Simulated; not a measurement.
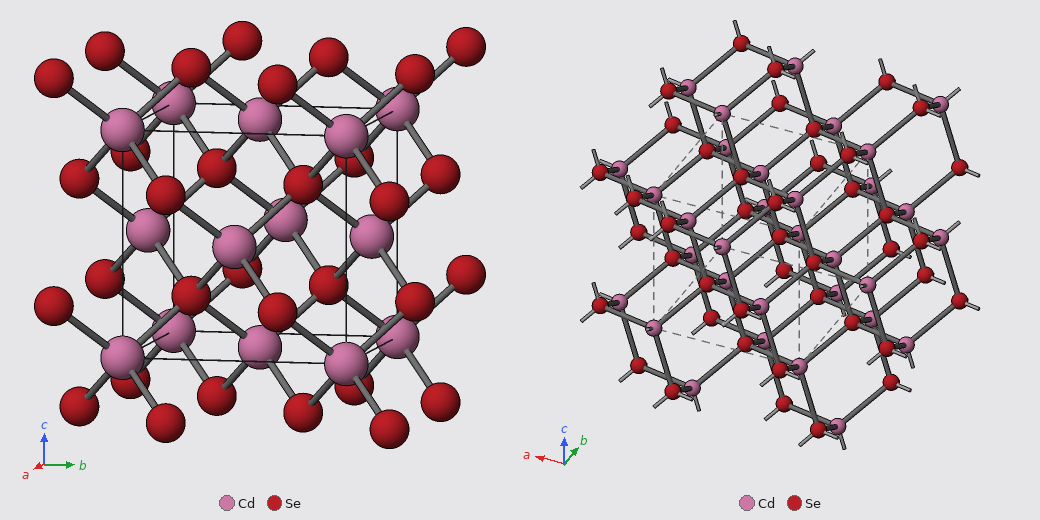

Left: the structure. Right: its underlying net. Nodes are coloured by element. Edges to nodes outside the piece are drawn as stubs.

CdSe (space group F-43m, No. 216): the input geometry of an electronic-structure calculation (not necessarily at equilibrium); the starting structure was generated, so it need not be a known form of this composition.

Bonds are taken as Cd–Se below 3 Å; no other contact counts. The graph is simplified in the usual way: terminal and isolated atoms are pruned, two-connected atoms become edges.

The result is a uninodal 4-connected, three-periodic net: Cd and Se are 4-connected nodes. It is the dia net, known from diamond, zinc blende and cristobalite. It is a single net, without interpenetration.

```csv
node,links,point symbol,coordination sequence
Cd and Se,4,6⁶,4 12 24 42 64 92
```

Run time: a run of the HSE06 single point behind this (2 atoms in its input) needed 11 s of wall time on 4 threads of Arm Neoverse N1, with a peak memory of 0.8 GiB. The host was shared, and the program was a development build.
